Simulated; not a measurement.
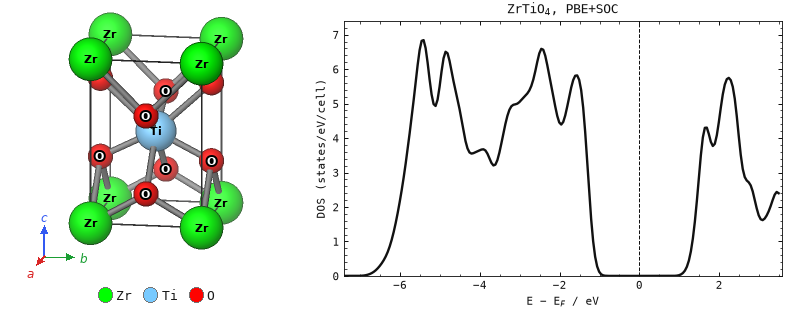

Describe the figure.

Density of states of ZrTiO₄, space group P-4m2, 6 atoms in the cell, tetragonal host type, beside the structure. Method: DFT, PBE with spin-orbit coupling, plane waves, PAW, 8×8×6 k mesh, 420 eV cutoff. Energies are counted from the Fermi level, put mid-gap where there is a gap. The curve is built from the levels of the k mesh with Gaussians 0.3 eV wide, which also blur the band edges.

There is a gap; over the k points computed it is 2.42 eV. The upper group of valence states starts about 5.5 eV under the valence-band top (which lies at −1.2 eV on this axis), with a gap beneath it; it holds about 24 electrons a cell.

Run time: the run behind this took 18 s of wall time on 4 threads of Intel Xeon Platinum 8259CL (Skylake/Cascade Lake). Shared machine; development build.
